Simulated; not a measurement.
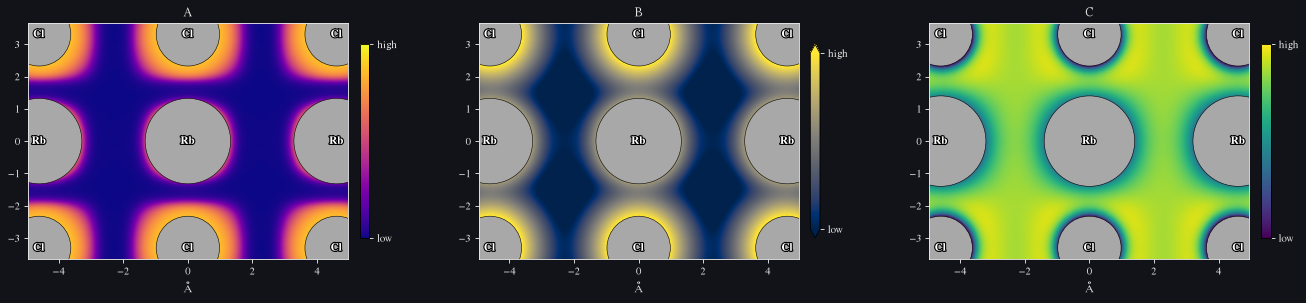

RbCl: 3 fields on the (010) plane of the conventional cell, with unlabelled colour scales. Grey discs cover the atomic cores.

Space group Immm; started from the rocksalt prototype, which need not be the ambient phase; changed on purpose from its base cell (shear xy strain +3.0%).

Computed with an electronic-structure code, DFT, HSE06, plane waves, PAW.

```
Rb Cl
1.0
     3.25623   -3.25623    0.00000
     3.35540    3.35540    0.00000
     0.00000    0.00000    6.61163
Rb Cl
2 2
Direct
  0.00000 0.00000 0.00000
  0.50000 0.50000 0.50000
  0.50000 0.50000 0.00000
  0.00000 0.00000 0.50000
```

Match the panels to the quantities (electron localisation function, electrostatic potential energy of an electron and valence pseudo-density).

Answer. Panel A: electron localisation function. Panel B: valence pseudo-density. Panel C: electrostatic potential energy of an electron (low next to the atoms, rising into the space between them). From the grid: Rb–Cl (3.31 Å): the density is about 0.08 e/Å³ at the midpoint; the ELF is about 0.05 at the midpoint (a closed-shell, largely ionic contact).

Time and hardware: the HSE06 single point behind this (2 atoms in its input) took 14 s of wall time on 4 threads of Arm Neoverse V1, with a peak memory of 0.88 GiB. Command: `dft run input.yaml --threads 4 --pin off --max-ram 4608MiB --backend cpu --events-out ev --progress --plain --runs-dir out`. The host was shared, and the program was a development build.
